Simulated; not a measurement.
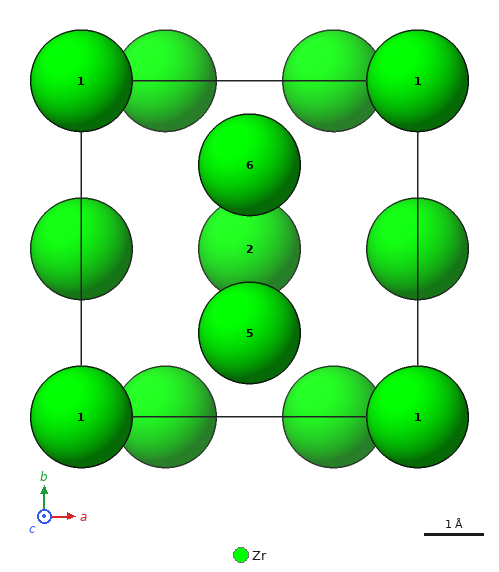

Starting structure of crystalline Zr (a generated structure, set up in Pm-3n). A spheres-only model of the cell of the calculation, seen along the c axis.

Phase: A15.

Computed with DFT, LDA (PW92), plane waves (420 eV) with PAW, scalar-relativistic.

Input
```yaml
crystal:
  lattice:
    - [5.7107831915, 0.0, 0.0]
    - [0.0, 5.7107831915, 0.0]
    - [0.0, 0.0, 5.7107831915]
  atoms:
    - { symbol: Zr, position: [0.0, 0.0, 0.0] }
    - { symbol: Zr, position: [0.5, 0.5, 0.5] }
    - { symbol: Zr, position: [0.25, 0.0, 0.5] }
    - { symbol: Zr, position: [0.75, 0.0, 0.5] }
    - { symbol: Zr, position: [0.5, 0.25, 0.0] }
    - { symbol: Zr, position: [0.5, 0.75, 0.0] }
    - { symbol: Zr, position: [0.0, 0.5, 0.25] }
    - { symbol: Zr, position: [0.0, 0.5, 0.75] }
hamiltonian:
  xc: lda
  pseudopotentials:
    kind: paw
    paw:
      Zr: "pseudopotentials/Zr.paw"
basis:
  ecutwfc: 420
  fft_grid_basis: typed
kpoints:
  mp_grid: { grid: [5, 5, 5], shift: [0, 0, 0] }
magnetization:
  spin_polarized: false
scf:
  occupations: { method: fermi_dirac, width: 0.1 }
relax:
  max_steps: 60
  f_tol: 0.01
  cell: {}
```

### Where does the relaxation end?

After 3 accepted moves (4 points after the start) the energy has fallen by 47.3 meV per atom. All forces vanish by symmetry, so only the cell relaxes. The pressure goes from −7.29 to −0.02 GPa. The SCF was repeated once at an unchanged geometry on a basis and grid sized afresh for the cell, which shifted the energy by 0.2 meV per atom at most. No atom moves by more than 0.005 Å relative to the cell. Cell: a = b = c 5.711 → 5.547 Å (−2.9 %). Volume −8.4 %. Near-neighbour distances that change, for instance: Zr3–Zr5 3.497 → 3.397 Å, Zr1–Zr3 3.192 → 3.101 Å, Zr3–Zr4 2.855 → 2.773 Å. The space group stays Pm-3n (No. 223). The program noted that a PAW file was made for another functional than the run's. The run took of the order of 50 core-seconds on a shared host.

The structure at the end:

```
Zr
1.0
     5.54677    0.00000    0.00000
     0.00000    5.54677    0.00000
     0.00000    0.00000    5.54677
Zr
8
Direct
  0.00000 0.00000 0.00000
  0.50000 0.50000 0.50000
  0.25000 0.00000 0.50000
  0.75000 0.00000 0.50000
  0.50000 0.25000 0.00000
  0.50000 0.75000 0.00000
  0.00000 0.50000 0.25000
  0.00000 0.50000 0.75000
```

The end point in the same view:

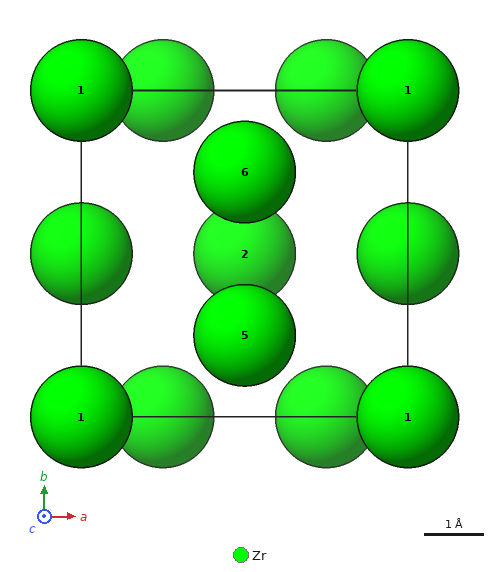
